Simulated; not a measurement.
Geometry relaxation, with input and output: Ge (part 1 of 2)

- system: Ge (2 atoms in the cell)
- method: DFT, revPBE, plane waves (420 eV) with PAW, scalar-relativistic, no spin polarisation

The structure was built on a prototype by a generator; it need not be a known phase. Figures and captions count atoms from 1; the log counts them from 0 in places.

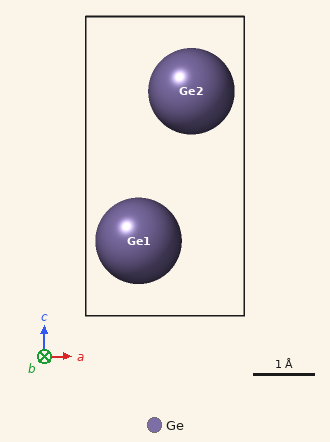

*The structure as given in the input (spheres-only view of the cell of the calculation, along the b axis; atoms are numbered from 1 in the order of the input).*

Key numbers

```json
{"quantity": "outcome", "value": "converged"}
{"quantity": "space group (tolerance 0.01 Å)", "value": "P6₃/mmc (194)"}
{"quantity": "electrons treated", "value": "28"}
{"quantity": "free energy", "value": "−8597.4527 eV"}
{"quantity": "Fermi energy", "value": "10.574 eV"}
{"quantity": "pressure", "value": "−0.01 GPa"}
{"quantity": "final volume", "value": "39.41 Å³"}
{"quantity": "largest force (length of the vector) at the end", "value": "under 0.001 eV/Å"}
{"quantity": "final cell", "value": "a = 3.086 Å, b = 3.086 Å, c = 4.780 Å, α = 90.00°, β = 90.00°, γ = 120.00°"}
{"quantity": "hardware", "value": "2 threads of Arm Neoverse V2, 24 GiB of memory available, shared host"}
{"quantity": "wall time", "value": "6.7 s (CPU time 13 s)"}
{"quantity": "peak memory", "value": "0.34 GiB"}
```

The input
```yaml
crystal:
  lattice:
    - [3.0076538696, 0.0, 0.0]
    - [-1.5038269348, 2.6047046568, 0.0]
    - [0.0, 0.0, 4.911498769]
  atoms:
    - { symbol: Ge, position: [0.3333333333, 0.6666666667, 0.25] }
    - { symbol: Ge, position: [0.6666666667, 0.3333333333, 0.75] }
hamiltonian:
  xc: revpbe
  pseudopotentials:
    kind: paw
    paw:
      Ge: "pseudopotentials/Ge.paw"
basis:
  ecutwfc: 420
  fft_grid_basis: typed
kpoints:
  mp_grid: { grid: [12, 12, 7], shift: [0, 0, 0] }
magnetization:
  spin_polarized: false
scf:
  occupations: { method: fermi_dirac, width: 0.1 }
relax:
  max_steps: 60
  f_tol: 0.01
  cell: {}
```

Run as:
```bash
dft run input.yaml --threads 2 --pin off --max-ram 5120MiB --backend cpu --events-out ev --progress --plain --runs-dir out
```

Output
```
Engine: dft, aarch64-unknown-linux-gnu
Pseudopotentials: kind: paw
Pseudopotential: Ge, paw, valence charge 14, recommended cutoff 420 eV (normal), [file]
Functional definition: revPBE
  parameter kappa = 1.245
  parameter beta = 0.06672455060314922
  exchange = pbe_x(kappa = kappa, mu = beta*pi^2/3)
  correlation = pbe_c(beta = beta)
Crystal: 2 atoms, lattice volume = 38.477 Å³
Basis set: ecut = 420 eV, 713 PW (Γ), exchange–correlation on 48×48×72 points (8 copies of the dense FFT grid, shifted against one another)
Bands: 18, of which v1, the nominal top of the filled ones, is band 14 counted from 1 (13 counted from 0)
Symmetry: 24 space group operations
Space group: P63/mmc (ITA 194), of the structure as read, at distance tolerance 3.4e-5 Å
k-points: 76 of 1008
Non-local potential: Ge, projectors of the file, l = 0: 2, l = 1: 2, l = 2: 3, l = 3: 1
PAW form: soft (Blöchl's): semilocal exchange-correlation on the pseudo side does not see the compensation charge
PAW frozen core: Ge, regenerated for the run's functional, and the local potential with it (the file was generated under x = pbe(κ = 0.804, μ = 0.2195149727645171), c = pbe(β = 0.06672455060314922))
PAW one-centre angular grid: Ge, 590 points (default); XC on 64 Gauss nodes
Initial density: superposition of atomic densities (neutral atoms: chi_scale 0, normalization atom), corrected by the library's trained network
Initial wavefunctions: pseudopotential atomic-orbital guess
Functional: x = revpbe(κ = 1.245, μ = 0.2195149727645171), c = pbe(β = 0.06672455060314922)
SCF iter   1: F=—  HF=-8597.433743 eV  |F-HF|=—  |Δ(HF+E_count)|=         —  Δρ=2.81e-3  dr2=1.25e-3  ethr=1.77e-3  ⟨swp⟩=4.9  Hψ=5561  notcnv=0
preconditioner: auto → Kerker (q_TF=auto, 2.588 Å⁻¹)  [metal: Δε(μ)=0.084 eV  Ē_g=22.976 eV  σ=0.100 eV  W_gap=0.21  n_scr=10 (ndim 8)  ℏωp=31.7 eV  f_vac=0.000  D(μ)=1.15/eV (n_scr^D=2)]
SCF iter   2: F=—  HF=-8597.433144 eV  |F-HF|=—  |Δ(HF+E_count)|=   5.99e-4  Δρ=1.44e-3  dr2=5.28e-4  ethr=4.48e-6  ⟨swp⟩=2.0  Hψ=3010  notcnv=0
SCF iter   3: F=—  HF=-8597.433178 eV  |F-HF|=—  |Δ(HF+E_count)|=   3.44e-5  Δρ=7.23e-4  dr2=1.34e-4  ethr=1.89e-6  ⟨swp⟩=2.0  Hψ=1992  notcnv=0
SCF iter   4: F=—  HF=-8597.433177 eV  |F-HF|=—  |Δ(HF+E_count)|=   1.21e-6  Δρ=9.11e-5  dr2=2.05e-6  ethr=4.79e-7  ⟨swp⟩=2.4  Hψ=2089  notcnv=0
SCF iter   5: F=—  HF=-8597.433176 eV  |F-HF|=—  |Δ(HF+E_count)|=   8.62e-7  Δρ=1.95e-5  dr2=7.50e-8  ethr=7.34e-9  ⟨swp⟩=2.0  Hψ=2424  notcnv=0
SCF iter   6: F=-8597.433176 eV  HF=-8597.433176 eV  |F-HF|=4.29e-9  |Δ(HF+E_count)|=  4.33e-10  Δρ=4.46e-6  dr2=6.98e-9  ethr=2.68e-10  ⟨swp⟩=4.0  Hψ=4528  notcnv=0
SCF 1 converged in 6 iterations: F = -8597.433176 eV  dr2 = 6.98e-9
  greatest PAW one-centre occupation: 0.998 electrons in one spin orbital (limit 2), on the Ge atom at site 1 (counted from 0), in its partial waves of l = 2
relax step   1: F+E_penalty+E_count = -8597.43317629 eV  Δ(F+E_penalty+E_count) = +0.000e0 eV  max|allowed force component| = 1.249e-16 eV/Å  Δτ_max = 0.0000 Å  P = +1.368 GPa  Ω = 38.477 Å³  (6 SCF iters, dr2 threshold 1.00e-7 eV, accepted)
Crystal: 2 atoms, lattice volume = 39.599 Å³
Basis set: ecut = 420 eV, 761 PW (Γ), exchange–correlation on 48×48×72 points (8 copies of the dense FFT grid, shifted against one another)
Initial density: handed on by an earlier stage of this run
Initial wavefunctions: those handed on with the density
iter 1 solved again at ethr=1.55e-6 eV; its pass at ethr=3.10e-3 eV (dr2=4.34e-4 eV) is discarded
SCF iter   1: F=—  HF=-8597.447953 eV  |F-HF|=—  |Δ(HF+E_count)|=         —  Δρ=1.05e-3  dr2=4.69e-4  ethr=1.55e-6  ⟨swp⟩=2.4  Hψ=8369  notcnv=0
preconditioner: auto → none  [metal: Δε(μ)=0.024 eV  Ē_g=22.860 eV  σ=0.100 eV  W_gap=0.06  n_scr=8 (ndim 8)  ℏωp=31.2 eV  f_vac=0.000  D(μ)=1.00/eV (n_scr^D=2)]
SCF iter   2: F=—  HF=-8597.447894 eV  |F-HF|=—  |Δ(HF+E_count)|=   5.93e-5  Δρ=4.68e-4  dr2=7.42e-5  ethr=1.55e-6  ⟨swp⟩=1.3  Hψ=1397  notcnv=0
SCF iter   3: F=—  HF=-8597.447885 eV  |F-HF|=—  |Δ(HF+E_count)|=   8.58e-6  Δρ=5.50e-5  dr2=9.10e-7  ethr=2.65e-7  ⟨swp⟩=2.7  Hψ=2390  notcnv=0
iter 4 did not close the SCF: its close was put off for the readings that it lacked (scf_convergence_deferred on its scf_iter line)
SCF iter   4: F=-8597.447885 eV  HF=-8597.447885 eV  |F-HF|=3.54e-8  |Δ(HF+E_count)|=   2.86e-7  Δρ=2.62e-5  dr2=1.33e-7  ethr=3.25e-9  ⟨swp⟩=2.0  Hψ=2441  notcnv=0
iter 5 did not close the SCF: its close was put off for the readings that it lacked (scf_convergence_deferred on its scf_iter line)
SCF iter   5: F=-8597.447885 eV  HF=-8597.447885 eV  |F-HF|=1.31e-9  |Δ(HF+E_count)|=   6.95e-8  Δρ=4.40e-6  dr2=5.07e-9  ethr=4.73e-10  ⟨swp⟩=3.0  Hψ=2475  notcnv=0
SCF iter   6: F=-8597.447885 eV  HF=-8597.447885 eV  |F-HF|=9.09e-12  |Δ(HF+E_count)|=  3.62e-10  Δρ=2.07e-7  dr2=8.90e-12  ethr=1.81e-11  ⟨swp⟩=1.1  Hψ=4096  notcnv=0
SCF 2 converged in 6 iterations: F = -8597.447885 eV  dr2 = 8.90e-12
relax step   2: F+E_penalty+E_count = -8597.44788526 eV  Δ(F+E_penalty+E_count) = -1.471e-2 eV  max|allowed force component| = 1.758e-16 eV/Å  Δτ_max = 0.0000 Å  P = -0.351 GPa  Ω = 39.599 Å³  energy of the carried Pulay correction = -2.248e-4 eV  (6 SCF iters, dr2 threshold 2.00e-7 eV, accepted)
Crystal: 2 atoms, lattice volume = 39.663 Å³
Basis set: ecut = 420 eV, 783 PW (Γ), exchange–correlation on 48×48×72 points (8 copies of the dense FFT grid, shifted against one another)
iter 1 solved again at ethr=4.49e-6 eV; its pass at ethr=3.10e-3 eV (dr2=1.26e-3 eV) is discarded
SCF iter   1: F=—  HF=-8597.447293 eV  |F-HF|=—  |Δ(HF+E_count)|=         —  Δρ=1.65e-3  dr2=1.36e-3  ethr=4.49e-6  ⟨swp⟩=2.2  Hψ=8485  notcnv=0
preconditioner: auto → none  [metal: Δε(μ)=0.129 eV  Ē_g=22.886 eV  σ=0.100 eV  W_gap=0.29  n_scr=8 (ndim 8)  ℏωp=31.2 eV  f_vac=0.000  D(μ)=0.75/eV (n_scr^D=2)]
SCF iter   2: F=—  HF=-8597.446998 eV  |F-HF|=—  |Δ(HF+E_count)|=   2.96e-4  Δρ=6.66e-4  dr2=2.14e-4  ethr=4.49e-6  ⟨swp⟩=1.0  Hψ=1368  notcnv=0
SCF iter   3: F=—  HF=-8597.446960 eV  |F-HF|=—  |Δ(HF+E_count)|=   3.77e-5  Δρ=5.72e-5  dr2=7.21e-7  ethr=7.65e-7  ⟨swp⟩=2.0  Hψ=1510  notcnv=0
SCF iter   4: F=—  HF=-8597.446931 eV  |F-HF|=—  |Δ(HF+E_count)|=   2.92e-5  Δρ=3.02e-6  dr2=2.01e-9  ethr=2.58e-9  ⟨swp⟩=2.2  Hψ=1883  notcnv=0
iter 5 did not close the SCF: its close was put off for the readings that it lacked (scf_convergence_deferred on its scf_iter line)
SCF iter   5: F=-8597.446931 eV  HF=-8597.446931 eV  |F-HF|=1.57e-9  |Δ(HF+E_count)|=   1.36e-9  Δρ=1.39e-6  dr2=4.24e-10  ethr=7.17e-12  ⟨swp⟩=2.0  Hψ=2446  notcnv=0
SCF iter   6: F=-8597.446931 eV  HF=-8597.446931 eV  |F-HF|=5.46e-12  |Δ(HF+E_count)|=  7.04e-10  Δρ=2.24e-7  dr2=8.36e-12  ethr=1.51e-12  ⟨swp⟩=1.0  Hψ=4105  notcnv=0
SCF 3 converged in 6 iterations: F = -8597.446931 eV  dr2 = 8.36e-12
relax step   3: F+E_penalty+E_count = -8597.44693069 eV  Δ(F+E_penalty+E_count) = +9.546e-4 eV  max|allowed force component| = 4.163e-17 eV/Å  Δτ_max = 0.0000 Å  P = -0.278 GPa  Ω = 39.663 Å³  energy of the carried Pulay correction = -2.314e-4 eV  (6 SCF iters, dr2 threshold 2.00e-7 eV, rejected (line search))
Crystal: 2 atoms, lattice volume = 39.465 Å³
iter 1 solved again at ethr=2.30e-6 eV; its pass at ethr=3.10e-3 eV (dr2=6.43e-4 eV) is discarded
SCF iter   1: F=—  HF=-8597.452532 eV  |F-HF|=—  |Δ(HF+E_count)|=         —  Δρ=9.39e-4  dr2=4.44e-4  ethr=2.30e-6  ⟨swp⟩=2.5  Hψ=8213  notcnv=0
preconditioner: auto → none  [metal: Δε(μ)=0.083 eV  Ē_g=22.891 eV  σ=0.100 eV  W_gap=0.20  n_scr=8 (ndim 8)  ℏωp=31.3 eV  f_vac=0.000  D(μ)=0.89/eV (n_scr^D=2)]
SCF iter   2: F=—  HF=-8597.452429 eV  |F-HF|=—  |Δ(HF+E_count)|=   1.03e-4  Δρ=3.73e-4  dr2=6.79e-5  ethr=1.59e-6  ⟨swp⟩=1.0  Hψ=1368  notcnv=0
SCF iter   3: F=—  HF=-8597.452394 eV  |F-HF|=—  |Δ(HF+E_count)|=   3.51e-5  Δρ=3.26e-5  dr2=2.29e-7  ethr=2.43e-7  ⟨swp⟩=1.9  Hψ=1593  notcnv=0
SCF iter   4: F=—  HF=-8597.452396 eV  |F-HF|=—  |Δ(HF+E_count)|=   1.51e-6  Δρ=2.88e-6  dr2=1.91e-9  ethr=8.17e-10  ⟨swp⟩=2.7  Hψ=2257  notcnv=0
SCF iter   5: F=—  HF=-8597.452396 eV  |F-HF|=—  |Δ(HF+E_count)|=  9.09e-10  Δρ=1.12e-6  dr2=2.71e-10  ethr=6.83e-12  ⟨swp⟩=2.0  Hψ=2440  notcnv=0
SCF iter   6: F=—  HF=-8597.452396 eV  |F-HF|=—  |Δ(HF+E_count)|=  3.46e-10  Δρ=3.25e-7  dr2=2.20e-11  ethr=1.00e-12  ⟨swp⟩=2.0  Hψ=2421  notcnv=0
SCF iter   7: F=-8597.452396 eV  HF=-8597.452396 eV  |F-HF|=1.82e-12  |Δ(HF+E_count)|=  2.00e-11  Δρ=5.46e-8  dr2=5.83e-13  ethr=1.00e-12  ⟨swp⟩=5.0  Hψ=5747  notcnv=0
SCF 4 converged in 7 iterations: F = -8597.452396 eV  dr2 = 5.83e-13
relax step   4: F+E_penalty+E_count = -8597.45239594 eV  Δ(F+E_penalty+E_count) = -4.511e-3 eV  max|allowed force component| = 1.388e-17 eV/Å  Δτ_max = 0.0000 Å  P = -0.102 GPa  Ω = 39.465 Å³  energy of the carried Pulay correction = -1.953e-4 eV  (7 SCF iters, accepted)
Crystal: 2 atoms, lattice volume = 39.411 Å³
Basis set: ecut = 420 eV, 759 PW (Γ), exchange–correlation on 48×48×72 points (8 copies of the dense FFT grid, shifted against one another)
iter 1 solved again at ethr=1.88e-8 eV; its pass at ethr=3.10e-3 eV (dr2=5.26e-6 eV) is discarded
```
